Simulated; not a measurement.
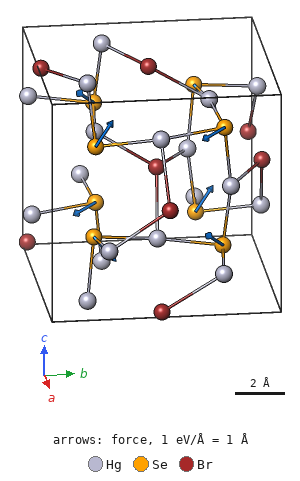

Starting geometry of crystalline Hg$_{3}$Se$_{2}$Br$_{2}$ (a generated structure, set up in I2_13) with the computed forces as blue arrows. The picture is a ball-and-stick view of the conventional cell (2 times the calculation's cell), seen from a free direction. Lengths and directions refer to the drawn axes.

Computed with DFT, PBE, plane-wave PAW, default files, scalar-relativistic. Set-up: plane-wave cutoff 420 eV; k-point mesh 4 × 4 × 4; occupations fermi dirac; smearing width 0.02 eV; no spin polarisation; atoms relaxed in a fixed cell; force threshold 0.02 eV/Å; at most 60 steps.

Is this structure relaxed? If not, where do the atoms go?

Answer. It isn't relaxed: the largest force vector, on Se atoms, is 1.46 eV/Å. The final displacements follow the starting forces only in part (cosine between the two patterns 0.74). After 4 geometry steps the energy has fallen by 0.904 eV per cell of the calculation. Largest force component: 0.84 eV/Å at the start, 0.012 eV/Å at the end. The largest moves, 0.27 Å, are those of Se atoms. Largest moves by element: Se 0.27 Å, Br 0.23 Å, Hg 0.10 Å. The lattice vectors keep their values. Near-neighbour distances that change, for instance: Hg–Se 2.719 → 2.560 Å, Br–Hg 3.027 → 3.048 Å. Among the angles between lasting bonds that change: Br–Hg–Br 115.6° → 105.3°, Hg–Se–Hg 90.7° → 95.0°, Se–Hg–Se 167.3° → 164.2°. The space group stays I2_13 (No. 199).

Run time: the run behind this (14 atoms in its input) took 3 min of wall time on one thread of Arm Neoverse V1, with a peak memory of 0.96 GiB. Command: `dft run input.yaml --threads 1 --pin off --max-ram 3072MiB --backend cpu --events-out ev --progress --plain --runs-dir out`. The host was shared, and the program was a development build.
